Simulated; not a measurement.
Input of the run:

```
crystal:
  lattice:
    - [4.045677132, 0.0, 0.0]
    - [-2.022838566, 3.5036591718, 0.0]
    - [0.0, 0.0, 13.2561922658]
  atoms:
    - { symbol: Al, position: [0.0, 0.0, 0.0936542637] }
    - { symbol: Al, position: [0.0, 0.0, 0.5936542637] }
    - { symbol: Al, position: [0.3333333333, 0.6666666667, 0.3437279655] }
    - { symbol: Al, position: [0.6666666667, 0.3333333333, 0.8437279655] }
    - { symbol: As, position: [0.0, 0.0, 0.4066311118] }
    - { symbol: As, position: [0.0, 0.0, 0.9066311118] }
    - { symbol: As, position: [0.3333333333, 0.6666666667, 0.1559866589] }
    - { symbol: As, position: [0.6666666667, 0.3333333333, 0.6559866589] }
basis:
  ecutwfc: 420
kpoints:
  mp_grid: { grid: [12, 12, 2] }
  band_path:
    path:
      - [[0.0, 0.0, 0.0], [0.5, 0.0, 0.0], [0.33333333, 0.33333333, 0.0], [0.0, 0.0, 0.0], [0.0, 0.0, 0.5], [0.5, 0.0, 0.5], [0.33333333, 0.33333333, 0.5], [0.0, 0.0, 0.5]]
      - [[0.5, 0.0, 0.5], [0.5, 0.0, 0.0]]
      - [[0.33333333, 0.33333333, 0.5], [0.33333333, 0.33333333, 0.0]]
    npoints: 14
hamiltonian:
  xc: pbe
scf:
  occupations: { method: gaussian, width: 0.02 }
  n_extra_bands: 20
output:
  forces: true
  stress: true
  eigenvalues: true
  populations: true
  dos: { projected: true, de: 0.02, nscf_kmesh: { grid: [18, 18, 3] } }
  bader: true
  write_density: true
  write_potential: true
  elf: true
  volumetric_format: npy
```

Launched with:
```bash
dft run input.yaml --threads 1 --pin off --max-ram 2560MiB --backend cpu --events-out ev --progress --plain --runs-dir out
```

Predict the main features of the band structure. The path is Γ–M–K–Γ–A–L–H–A|L–M|H–K.

The bands leave a gap. The gap along this path is 1.65 eV and indirect, from the valence-band top at Γ to the conduction-band bottom between Γ and M; the smallest direct gap is 1.78 eV, at Γ. Two bands meet at the valence-band top at Γ: it is doubly degenerate (spin aside). The next level lies only 0.06 eV lower. The top valence band spans 1.6 eV and the lowest conduction band 1.7 eV. The direct gaps are 3.04 eV at L, 4.10 eV at H and 2.17 eV at A.

The structure is an invented one, so it need not be a known or stable phase.

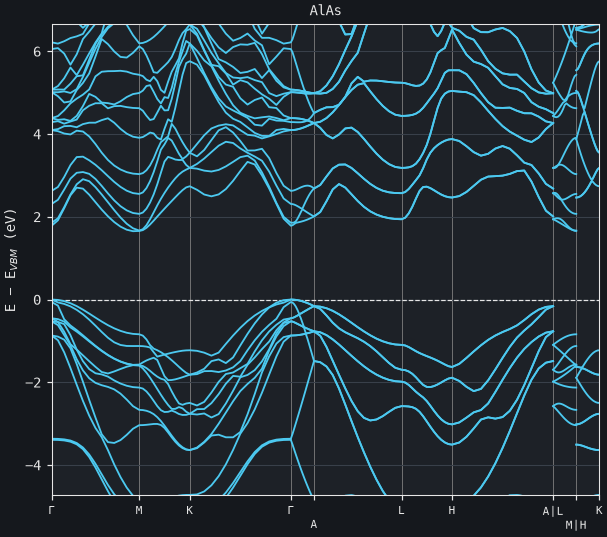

Band structure. Energies are counted from the top of the valence band.

Timing: the PBE single point behind this (8 atoms in its input) took 6.3 min (wall time) on one thread of Intel Xeon at 2.5 GHz (Skylake/Cascade Lake), with a peak memory of 0.97 GiB. The host was shared, and the program was a development build.
